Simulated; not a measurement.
# TlBiS2: the cost of one run

Method: DFT PBE, scalar-relativistic, plane waves, PAW.

3 further runs of the same task are left out: 3 that didn't finish.

**1. The starting structure**

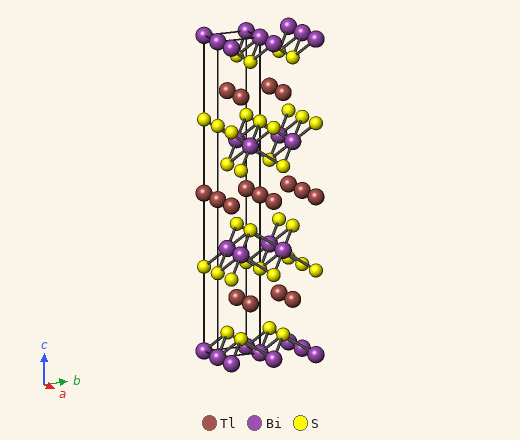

Start, viewed slightly off an axis; thallium brown, bismuth purple, sulfur yellow. 2×2×1 cells are drawn. Atoms on the faces are drawn again on the opposite ones. The cell drawn here is the conventional one.

Coordinates:

```xyz
4
Lattice="2.0441 1.1802 7.4209 -2.0441 1.1802 7.4209 0.0000 -2.3603 7.4209" Properties=species:S:1:pos:R:3 pbc="T T T"
Tl    0.0000    0.0000   11.1313
Bi    0.0000    0.0000    0.0000
S     0.0000    0.0000    5.9375
S     0.0000    0.0000   16.3252
```

**2. Relaxing cell and atoms**

input.yaml reads:

```yaml
crystal:
  lattice:
    - [2.0441097804, 1.180167332, 7.4208985307]
    - [-2.0441097804, 1.180167332, 7.4208985307]
    - [0.0, -2.360334664, 7.4208985307]
  atoms:
    - { symbol: Tl, position: [0.5, 0.5, 0.5] }
    - { symbol: Bi, position: [0.0, 0.0, 0.0] }
    - { symbol: S, position: [0.2667, 0.2667, 0.2667] }
    - { symbol: S, position: [0.7333, 0.7333, 0.7333] }
basis:
  ecutwfc: 420
  ecutrho_ratio: 4
kpoints:
  mp_grid: { grid: [10, 10, 10] }
hamiltonian:
  xc: pbe
scf:
  occupations: { method: gaussian, width: 0.05 }
output:
  forces: true
  stress: true
  eigenvalues: true
relax:
  f_tol: 0.01
  max_steps: 60
  cell: { stress_tol: 0.04 }
```

The run is started by

```
dft run input.yaml --threads 2 --pin off --max-ram 2662MiB --backend cpu --events-out ev --progress --plain --runs-dir out
```

Q: Estimate wall time and peak memory on 2 threads of Arm Neoverse N1, shared host.

About 88 s, with a peak of 0.57 GiB.
